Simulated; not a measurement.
**Ni: density, localisation and related maps**

Input file:

```
crystal:
  lattice:
    - [-1.3535556453, 1.6439100162, 1.2063348815]
    - [1.6439100162, -1.3535556453, 1.2063348815]
    - [2.7997364477, 2.7997364477, -0.6745503194]
  atoms:
    - { symbol: Ni, position: [0.0416628665, 0.9583371335, 0.0], spin: 0.671 }
    - { symbol: Ni, position: [0.7083371335, 0.2916628665, 0.5], spin: 0.671 }
hamiltonian:
  xc: pbesol
  pseudopotentials:
    kind: paw
    paw:
      Ni: "pseudopotentials/Ni.paw"
basis:
  ecutwfc: 420
  fft_grid_basis: typed
kpoints:
  mp_grid: { grid: [17, 17, 9], shift: [0, 0, 0] }
magnetization:
  spin_polarized: true
scf:
  occupations: { method: fermi_dirac, width: 0.05 }
  lower_state_search: "off"
output:
  stress: true
  write_density: true
  write_potential: true
  elf: true
  volumetric_format: npy
```

Command:

```sh
dft run input.yaml --threads 2 --pin off --max-ram 5120MiB --backend cpu --events-out ev --progress --plain --runs-dir out
```

Below, planes, directions and counts refer to the conventional cell (a = 2.45 Å, b = 2.45 Å, c = 4.02 Å, α = 90.00°, β = 90.00°, γ = 120.00°).

Space group P6₃/mmc (the run itself found C2/c); set up as Ni, beta-Sn type; a generated structure, not necessarily the stable one; a base cell at its own volume; spin-polarised.

Level of theory: DFT, PBEsol, plane waves (420 eV) with PAW, scalar-relativistic.

In a PAW calculation such maps are meaningful between the atoms, not at the nuclei.

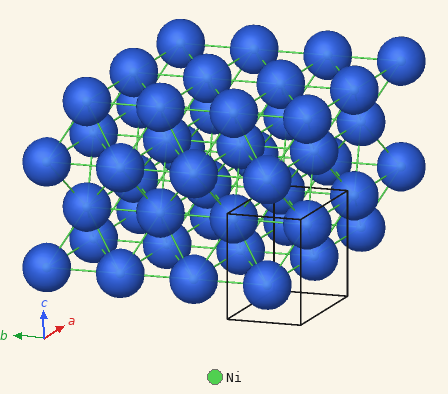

Figure 1. Isosurfaces of the spin density (up minus down) at +0.04 (blue) and −0.04 e/Å³ (red), seen at an oblique angle. Sticks mark near contacts.

### Describe the spin distribution.

The largest spin moments sit on Ni: +0.7 μB (×2) in one cell of 2 atoms: parallel moments (a ferromagnetic arrangement) in this solution. The cell of the calculation (2 atoms) carries 1.3 μB of net spin moment. Only one sign reaches the isovalue.

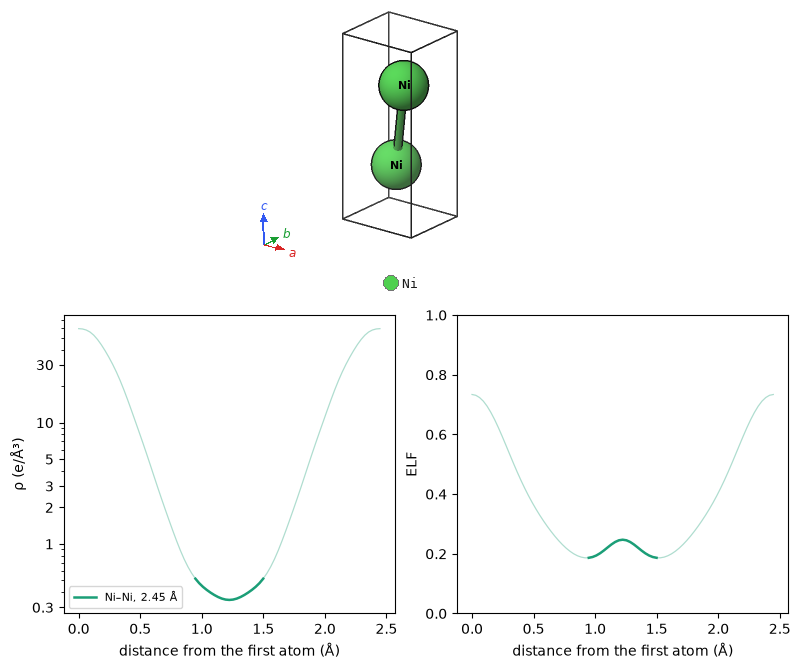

Figure 2. Valence electron density and electron localisation function along straight lines between neighbouring atoms. Thin, pale parts lie inside the atomic spheres. The structure is drawn too.

### What can be read from the curves?

Ni–Ni (2.45 Å): the density is about 0.35 e/Å³ at the midpoint; the ELF is about 0.25 at the midpoint: no localised pair shows between them.

### Metal or insulator at this level of theory?

It is metallic or semimetallic at this level of theory: no gap opens.

The PBEsol equation of state behind this (2 atoms in its input) needed 45 s of wall time on 2 threads of Arm Neoverse V2, with a peak memory of 0.67 GiB. The host was shared with other jobs. The program was a development build.
